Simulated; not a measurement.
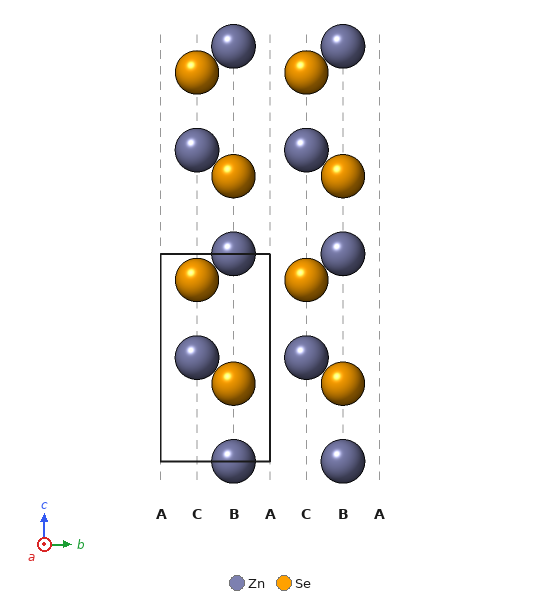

Projection along an edge of the hexagonal mesh, stacking direction c upwards. The dashed lines mark the three columns A (0, 0), B (1/3, 2/3) and C (2/3, 1/3). The sequence starts with the first layer at or above the cell's origin.

ZnSe (space group P6_3mc, No. 186): the end point of a relaxation with DFT, PBE, PAW with the program's default frozen-core files, scalar-relativistic; the starting structure was generated, so it need not be a known form of this composition.

> List the layers of one repeat.

Zn(B) – Se(B) – Zn(C) – Se(C) (four layers in 6.65 Å).

> How are the Se layers alone stacked?

Se layers alone: BC, the hexagonal close-packed type.

> Which positions between or in the Se layers do the other atoms fill?

Zn: two tetrahedral sites, counted in one hexagonal cell.

> What short polytype symbol fits?

Polytype symbol 2H, the symbol of a tetrahedral polytype (number of double layers in the repeat and lattice).

Run time: the run behind this (4 atoms in its input) took 73 s of wall time on one thread of Arm Neoverse V1. The command was `dft run input.yaml --threads 1 --pin off --max-ram 3072MiB --backend cpu --events-out ev --progress --plain --runs-dir out`. The host was shared, and the program was a development build.
